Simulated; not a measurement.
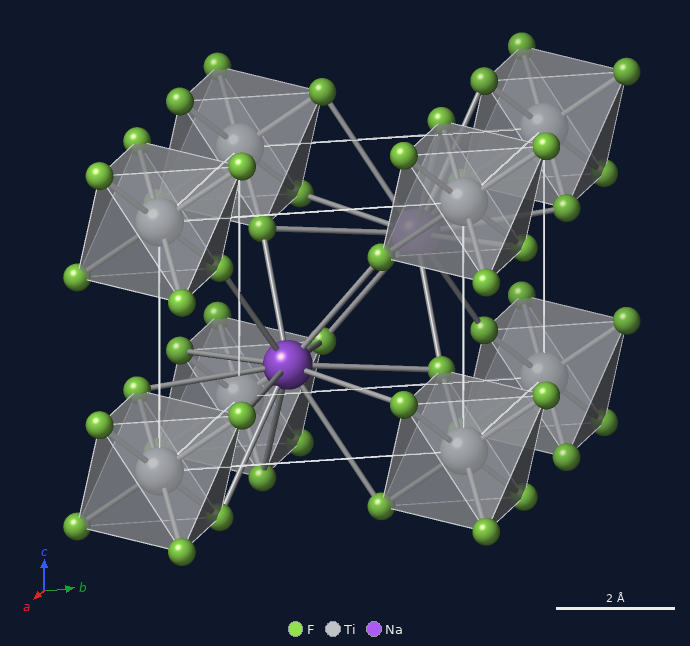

A polyhedral rendering, viewed slightly off an axis. Thin lines show the conventional unit cell, with boundary atoms drawn in all their periodic places. Some atoms of the next cells are drawn as well. Cell: a = 5.35 Å, b = 5.35 Å, c = 4.36 Å, α = 90.00°, β = 90.00°, γ = 120.00°.

The picture shows a generated cell, made by putting these elements into a known structure type (the compound may or may not exist in this form); the geometry isn't optimised. It went into a calculation with the program.

> Explain the picture.

It has the composition Na2TiF6. The space group is P-3m1 (No. 164); the lattice is primitive hexagonal. There are 9 atoms in the cell: 2 Na, 1 Ti, 6 F. The numbers of neighbours within bonding distance are Na 12, Ti 6 and F 5.

Results below were computed with an electronic-structure code, DFT, PAW plane waves, r2SCAN; the settings were an energy cutoff of 500 eV, a 6×6×6 grid in reciprocal space, Methfessel-Paxton smearing of 0.18 eV, no spin polarisation.

> Is the electronic structure metallic or gapped?

An insulator at this level, with a gap of 6.18 eV on the k-mesh.

> How are the electrons shared out in a Bader analysis?

Na +0.93 e; Ti +2.52 e; F -0.73 e.

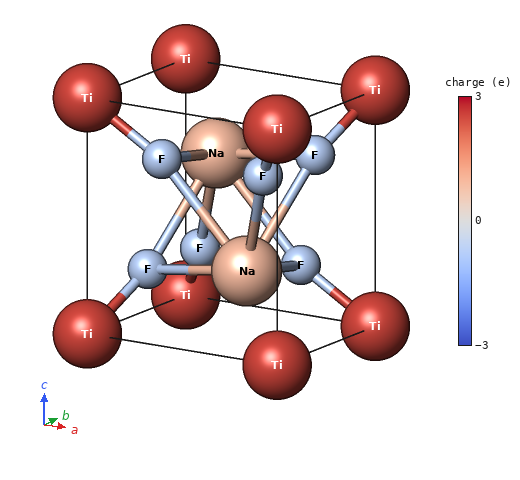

The atoms coloured by those charges. The run's cell of 9 atoms is drawn.

> Is the structure in equilibrium?

No. The largest force is 2.32 eV/Å, on F. The pressure is 10.8 GPa, so the cell would expand.

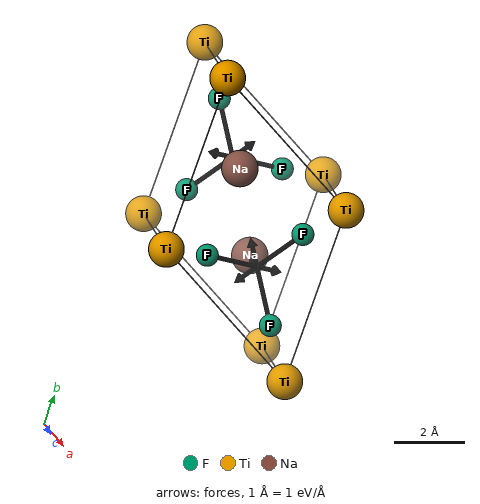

The forces as arrows. The run's cell of 9 atoms is drawn.

Timing: the run behind this (9 atoms in its input) needed 81 s (wall time) on one thread (processor not recorded). Launch command: `dft run input.yaml --threads 1 --pin off --max-ram 2560MiB --backend cpu --events-out ev --progress --plain --runs-dir out`. The program was a development build.
